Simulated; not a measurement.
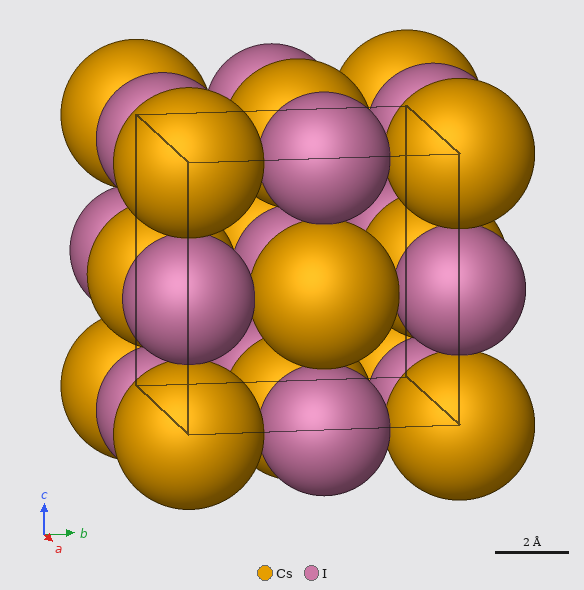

Crystal structure, space-filling style, seen slightly off an axis. The conventional unit cell is drawn as a box.

CsI, rock salt (NaCl type), space group Fm-3m (No. 225), a = 7.608 Å, b = 7.608 Å, c = 7.608 Å, α = 90.00°, β = 90.00°, γ = 90.00°. Origin of the cell: a structure type filled with these elements by a generator (whether the compound takes this form wasn't checked). The cell was then strained or its atoms displaced on purpose. The program was used for an electronic-structure calculation on it.

This one geometry was computed with an electronic-structure code (DFT, plane waves, PAW) at three levels of theory: PBE, r2SCAN and HSE06. It was relaxed with r2SCAN and then strained.

### How does the band gap change with the level of theory?

PBE: a gap of 4.08 eV, direct; r2SCAN: a gap of 4.63 eV, direct; HSE06: a gap of 5.05 eV, direct.

### Collect the results in a table.

| level | cutoff (eV) | k-mesh of the run's cell | gap (eV) | pressure (GPa) |
| --- | --- | --- | --- | --- |
| PBE | 420 | 6×6×6 | 4.08 | 1.0 |
| r2SCAN | 500 | 6×6×6 | 4.63 | 0.8 |
| HSE06 | 420 | 4×4×4 | 5.05 | 0.9 |

Gaps are taken on the k-mesh or band path of each run.

Wall-clock times with 2 atoms in the input: PBE single point, 1.1 s; r2SCAN single point, 2.4 s; HSE06 single point, 34 s. They ran on 4 threads (processor not recorded). The times give a sense of scale, and aren't a controlled comparison. The program was a development build.
